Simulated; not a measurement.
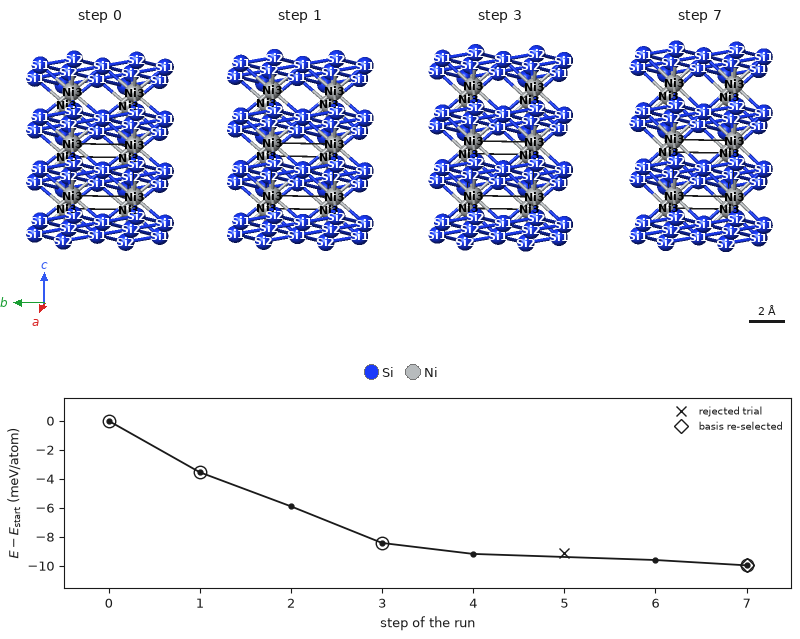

Frames of a relaxation of solid Si2Ni (a generated structure, set up in P4/mmm) (coarse preliminary run), marked on the history of the run. Style: ball-and-stick. Shown: the cell of the calculation, repeated 1 × 1 × 2 with one cell outlined, from a free direction.

Method: DFT PBE, scalar-relativistic, plane waves, PAW. (plane-wave cutoff 420 eV; k-point mesh 6 × 6 × 6; occupations gaussian; smearing width 0.1 eV; no spin polarisation; cell and atoms relaxed; force threshold 0.04 eV/Å; at most 70 steps)

**What happens along the run?**

After 5 accepted moves (7 points after the start) the energy has fallen by 10.0 meV per atom. All forces vanish by symmetry, so only the cell relaxes. The pressure goes from 0.28 to 0.15 GPa. The line search rejected the trial step at point 5 of the run, counted from 0. At 1 point the geometry stayed and the basis and grid were re-selected for the new cell (energy shift of 0.4 meV per atom at most each time). The atoms keep their places relative to the cell (all moves are under 0.005 Å). The drawn cell changes as follows: a = b 3.657 → 3.529 Å (−3.5 %), c 3.101 → 3.349 Å (+8.0 %); the volume changes by +0.6 %. Some distances before and after: Si1–Si2 2.586 → 2.496 Å, Si1–Ni3 2.397 → 2.433 Å. The space group stays P4/mmm (No. 123). The run took 35 s on 1 thread of Intel(R) Xeon(R) Processor @ 2.50GHz (Skylake/Cascade Lake) (shared host), peak memory 0.36 GiB. Energy changes below include the shifts from bases selected anew. From step 0 to 1: energy −3.5 meV per atom. From step 1 to 3: energy −4.9 meV per atom. From step 3 to 7: volume +0.5 %, energy −1.5 meV per atom.

| step | E − E(0), meV/atom | pressure, GPa | volume, Å³/atom | note |
| --- | --- | --- | --- | --- |
| 0 | 0.00 | 0.28 | 13.824 |  |
| 1 | -3.55 | 0.31 | 13.832 |  |
| 2 | -5.89 | -0.08 | 13.887 |  |
| 3 | -8.42 | 0.48 | 13.834 |  |
| 4 | -9.17 | 0.68 | 13.853 |  |
| 5 | -9.09 | -1.25 | 14.037 | rejected |
| 6 | -9.59 | 0.09 | 13.905 |  |
| 7 | -9.96 | 0.15 | 13.905 | same geometry, new basis |
